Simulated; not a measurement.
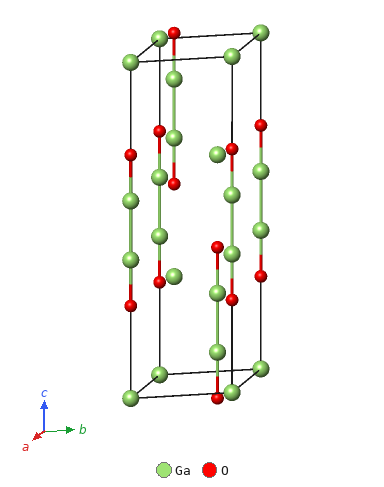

Structure drawing (ball-and-stick), viewed slightly off an axis. The parallelepiped is the conventional unit cell. Finite groups of bonded atoms are drawn whole. Cell: a = 4.35 Å, b = 4.35 Å, c = 14.40 Å, α = 90.00°, β = 90.00°, γ = 120.00°.

It goes back to a structure type filled with these elements by a generator (whether the compound takes this form wasn't checked). Earlier steps of the study may have refined or changed the cell and positions. An electronic-structure calculation with the program was run on it.

Summary of the structure:

Formula: Ga3O2. The lattice is rhombohedral (trigonal R) and the space group R-3m (No. 166). With Z = 3, the cell contains 9 Ga, 6 O. Within bonding distance, the neighbour counts come to Ga 0 to 2 (mean 1.3) and O 1.

Theory: DFT PBE, scalar-relativistic, plane waves, PAW. Numerical settings: an energy cutoff of 420 eV, k-points about 0.14 Å⁻¹ apart, Gaussian smearing of 0.1 eV, no spin polarisation.

Predict the gap.

No gap: in this calculation bands cross the Fermi level.

What are the atomic charges by Bader's partition?

Ga +0.45 to +0.91 e; O -1.14 e.

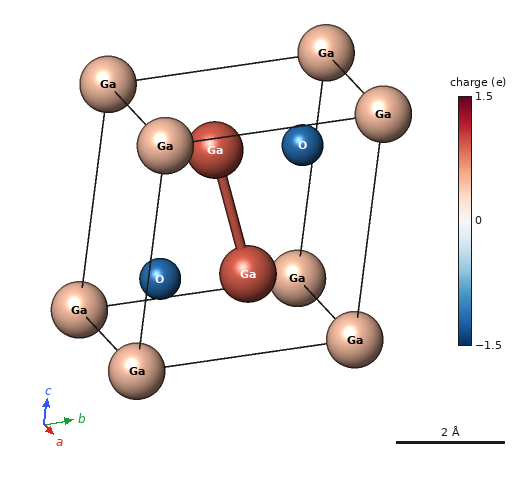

The atoms coloured by those charges. The run's cell of 5 atoms is drawn in a reduced setting, so axes and origin can differ from the first picture.

Has the structure come to rest?

Yes. All forces vanish to within 0.01 eV/Å. The pressure is 0.0 GPa, close to zero.

Timing: the PBE single point behind this (5 atoms in its input) took 2.5 min on one thread of Intel Xeon Platinum 8259CL (Skylake/Cascade Lake), with a peak memory of 0.9 GiB. Launch command: `dft run input.yaml --threads 1 --pin off --max-ram 2560MiB --backend cpu --events-out ev --progress --plain --runs-dir out`. The host was shared, so the time is rough. The program was a development build.
